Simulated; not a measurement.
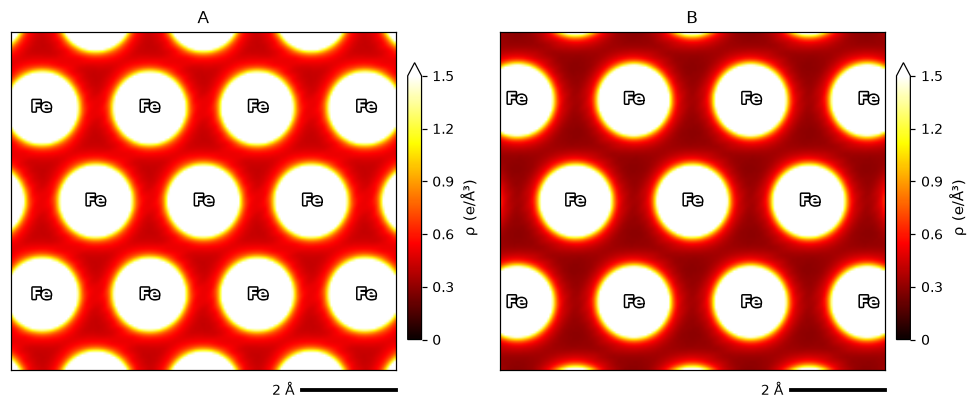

Fe. The valence charge density (pseudo) of two cells that differ in size, on the (001) plane of each (indices in the axes of the calculation cell), at one length scale and on one colour scale; one has 8.7 and the other 11.1 Å³ an atom.

All numbers below come from DFT, PBEsol, plane waves (420 eV) with PAW, scalar-relativistic.

In a PAW calculation such maps are meaningful between the atoms, not at the nuclei.

Q: Which panel shows the smaller cell, and what does the compression change?

A: Panel A is the smaller cell, by 21 % in volume. From the larger cell to the smaller, the shortest Fe–Fe contact goes from 2.50 to 2.31 Å, and the density at its midpoint from 0.35 to 0.5 e/Å³; the pressure goes from −28 to 54 GPa.

Two timed runs behind this (PBEsol equation of state) needed 2.6 s of wall time each, on 2 threads (processor not recorded). The program was a development build.
